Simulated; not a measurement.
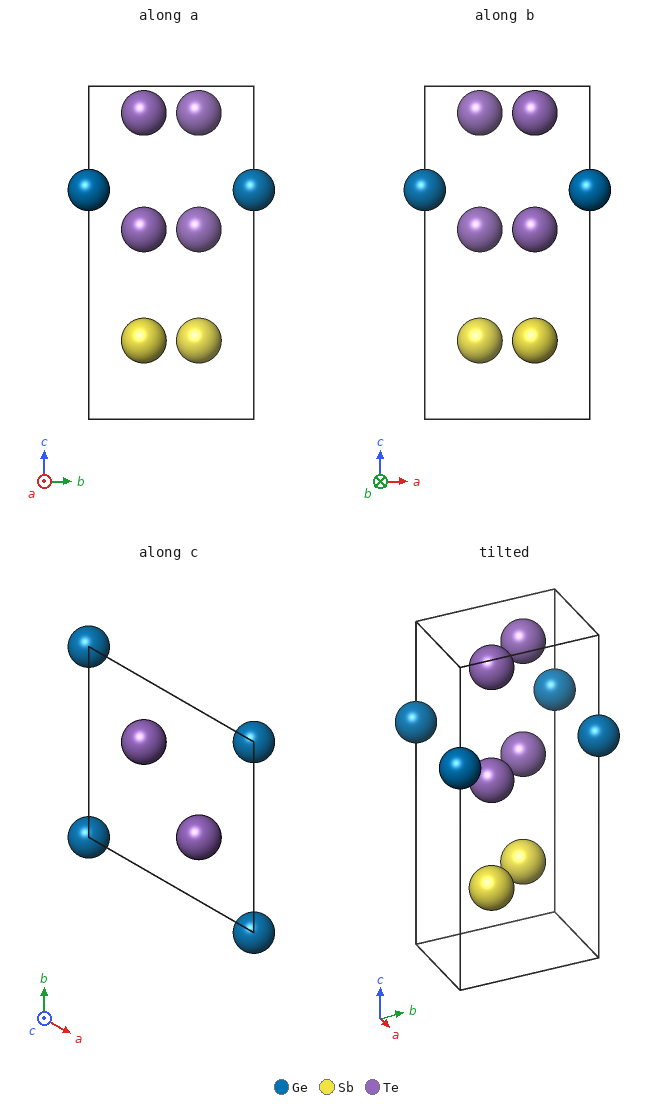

Spheres-only representation of a periodic structure, projected along the a axis, along the b axis, along the c axis and slightly off an axis. Lines trace the edges of the conventional unit cell.

Lattice parameters: a = 5.421 Å, b = 5.421 Å, c = 9.475 Å, α = 90.00°, β = 90.00°, γ = 120.00°.

### Write down what is shown as a table of Wyckoff sites, with free fractional coordinates to two decimals.

Space group P6mm (No. 183).
```
atom  site       x       y     z
  Ge    1a    0.00    0.00  0.69
  Sb    2b  0.3333  0.6667  0.24
  Te    2b  0.3333  0.6667  0.57
  Te    2b  0.3333  0.6667  0.92
```

Starting structure: a random cell made by a generator, so it need not be a real form of the compound. The geometry was optimised with DFT PBE, scalar-relativistic, plane waves, PAW.

Time and hardware: the PBE cell relaxation behind this (7 atoms in its input) took 5.3 min (wall time) on one thread of AMD EPYC 7R13 (Zen 3), with a peak memory of 0.96 GiB. The host was shared with other jobs. The program was a development build.
